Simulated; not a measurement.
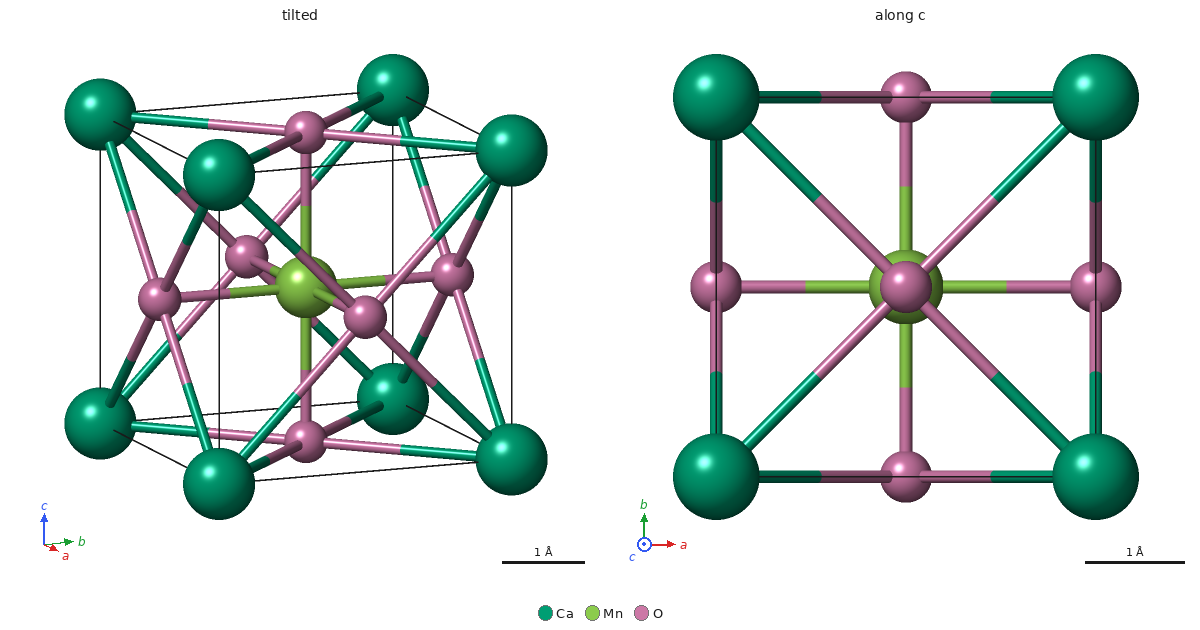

Crystal structure, ball-and-stick style, seen slightly off an axis and along the c axis. The lines enclose the conventional unit cell; boundary atoms appear with their images. Cell: a = 3.86 Å, b = 3.86 Å, c = 3.86 Å, α = 90.00°, β = 90.00°, γ = 90.00°.

This is a generated cell, made by putting these elements into a known structure type (the compound may or may not exist in this form), not relaxed. A calculation with the program used it as input.

Q: What can be read from this drawing?

A: The solid is CaMnO3. Its lattice is primitive cubic, its space group Pm-3m (No. 221). Its structure type: cubic perovskite. In the cell are 1 Ca, 1 Mn, 3 O, which makes 1 formula unit. Ca is coordinated by twelve O in a cuboctahedral arrangement at about 2.7 Å. Around each Mn lie six O in an octahedral arrangement at about 1.9 Å. About every O there are four Ca and two Mn in a distorted octahedral arrangement (about 2.7 Å to Ca, 1.9 Å to Mn). The bonds build a three-dimensional framework.

Method used: unnamed code, DFT, PAW plane waves, PBE+U. It ran with an energy cutoff of 420 eV, k-points about 0.29 Å⁻¹ apart, Fermi-Dirac smearing of 0.13 eV, U_eff = 6.24 eV on Mn d, inter-site V terms, collinear spins.

Q: Which atoms carry magnetic moments in this run, and how do they order?

A: The state reached is ferromagnetic. Sizes: Mn 3.1 μB; net moment 6.4 μB in the run's cell of 10 atoms.

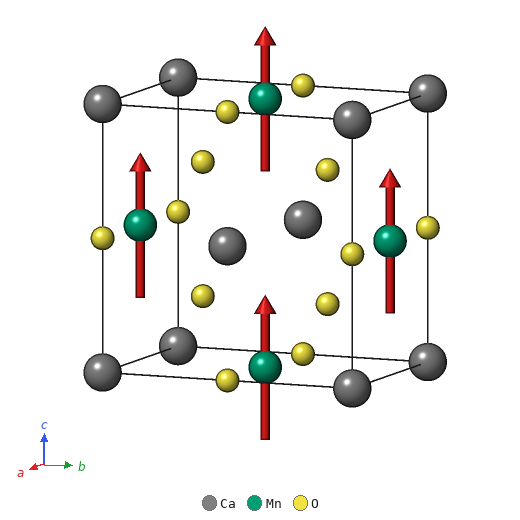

Site moments above 0.25 μB as arrows, small induced ones on non-metal atoms left out (red along the largest or up, blue against, purple across). The run's cell of 10 atoms is drawn in a reduced setting, so axes and origin can differ from the first picture.

Q: Is the electronic structure metallic or gapped?

A: A metal: bands cross the Fermi level.

Q: How are the electrons shared out in a Bader analysis?

A: Ca +1.61 e; Mn +1.89 e; O -1.17 e.

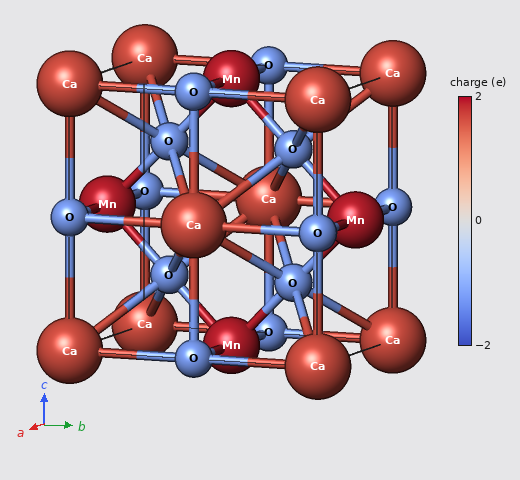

The atoms coloured by those charges. The run's cell of 10 atoms is drawn in a reduced setting, so axes and origin can differ from the first picture.

Q: Is the structure in equilibrium?

A: No. All forces vanish to within 0.01 eV/Å. The pressure is -2.8 GPa, so the cell would contract.

The run behind this (10 atoms in its input) took 74 s of wall time on 2 threads (processor not recorded). The program was a development build.
